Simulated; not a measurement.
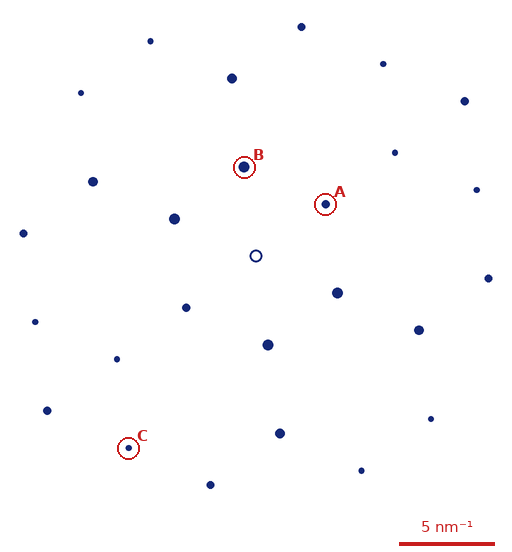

Kinematic zone-axis pattern, calculated for 200 keV electrons with B = 0.5 Å². The zone axis points towards the electron source and the pattern is seen from the source side.

The sample is Ni, space group P6_3/mmc (No. 194), a = 2.528 Å, c = 8.284 Å (hexagonal axes). Structure: the geometry relaxed with the program, DFT, BLYP, plane waves (420 eV) with PAW, scalar-relativistic; the starting structure was generated, so it need not be a known form of this composition.

```json
{"atom": "Ni", "site": "2a", "symmetry": "-3m.", "x": "0.0000", "y": "0.0000", "z": "0.0000"}
{"atom": "Ni", "site": "2c", "symmetry": "-6m2", "x": "0.3333", "y": "0.6667", "z": "0.2500"}
```

Spot A is indexed 0 -1 0 and spot B 1 -1 -1.

Question: Give hkl for C.

Answer: C = −2A − B = -1 3 1 (d = 0.823 Å).

Question: Which zone axis is this?

Answer: The cross product of A and B is parallel to [101]; every spot obeys hu + kv + lw = 0.

Question: What are the spacings of A and B and the angle between them?

Answer: d(A) = 2.189 Å, d(B) = 2.117 Å, and the angle is 61.1°.

The BLYP relaxation behind this (4 atoms in its input) took 40 s (wall time) on 2 threads of Intel Xeon 6975P-C (Granite Rapids). The host was shared with other jobs. The program was a development build.
